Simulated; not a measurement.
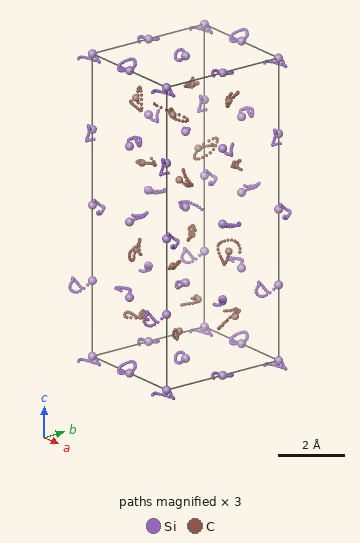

First-principles dynamics of a 32-atom cell of SiC (built on the NiAs type), of which 75 fs are on record. Dots mark each atom's position at evenly spaced times, in the colour of its element; spheres stand at the starting positions. The excursions are magnified 3 times. Seen slightly off an axis in the simulation cell.

Level of theory: DFT, PBEsol, plane waves, PAW. Settings: plane-wave cutoff 420 eV; k-point mesh 6 × 6 × 2; Fermi-Dirac smearing 0.069 eV; Langevin thermostat (NVT); set temperature 800 K; time step 3 fs.

What do the traces tell about the motion?

In the second half of the run the atoms are, in the root-mean-square, this far from where they began (common drift taken out): Si 0.12 Å, C 0.11 Å. The run lasts only 75 fs, too short to tell vibration from diffusion. The mean temperature in the second half is 515 K (standard deviation 70 K). That is still far from the set 800 K: the thermostat hasn't settled it within this run. The potential energy in the second half lies on average 67.1 meV per atom above the first frame. The run was cut off by its time limit after 25 steps.

Run time: the PBEsol dynamics run behind this (32 atoms in its input) was stopped at its time limit after 7.6 min of wall time on 4 threads of Arm Neoverse V2, with a peak memory of 1.7 GiB. The host was shared with other jobs. The program was a development build.
